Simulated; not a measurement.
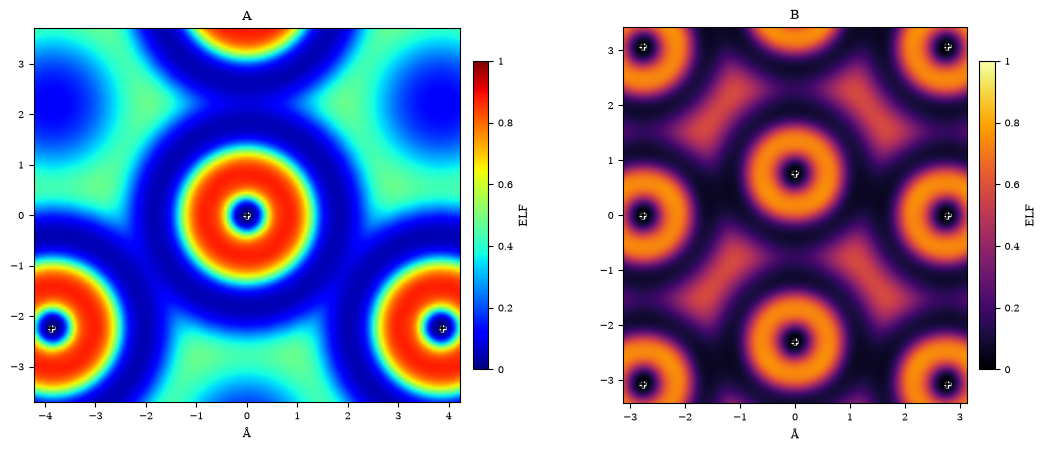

The electron localisation function of 2 systems, each on a plane through atoms (crosses mark nuclei in the plane).

Level of theory: DFT, PBEsol, plane waves (420 eV) with PAW, scalar-relativistic.

System 1: Sc, the (100) plane of the conventional cell. Space group I4₁/amd; set up as Sc, beta-Sn type; a generated structure, not necessarily the stable one; a base cell at its own volume.

```
CELL_PARAMETERS angstrom
5.54531 -0.00014 -0.00050
-0.00014 5.54531 -0.00050
-0.00028 -0.00028 3.07254
ATOMIC_POSITIONS crystal
Sc 0.00000 0.99999 0.00000
Sc 0.50000 0.49999 0.50000
Sc 0.99999 0.50000 0.25000
Sc 0.49999 0.00000 0.75000
```

System 2: Rb, the (001) plane of the conventional cell. Space group P6/mmm; set up as Rb, omega (AlB2-type); a generated structure, not necessarily the stable one; changed on purpose from its base cell (volume × 0.92); computed without spin polarisation.

Question: Match each panel to its system.

Answer: Panel A is system 2, Rb: the plane holds Rb. Rb–Rb (4.47 Å): the ELF is about 0.10 at the midpoint (no localised pair shows between them). Panel B is system 1, Sc: the plane holds Sc. Sc–Sc (2.88 Å): the ELF is about 0.05 at the midpoint; no localised pair shows between them.

Timing: of two timed runs behind this (PBEsol equation of state; inputs of 2 to 3 atoms), the shorter took 3.6 s of wall time and the longer 7.3 s, on 2 threads of Intel Xeon Platinum 8259CL (Skylake/Cascade Lake) or Intel Xeon Platinum 8375C (Ice Lake). The hosts were shared with other jobs. The program was a development build.
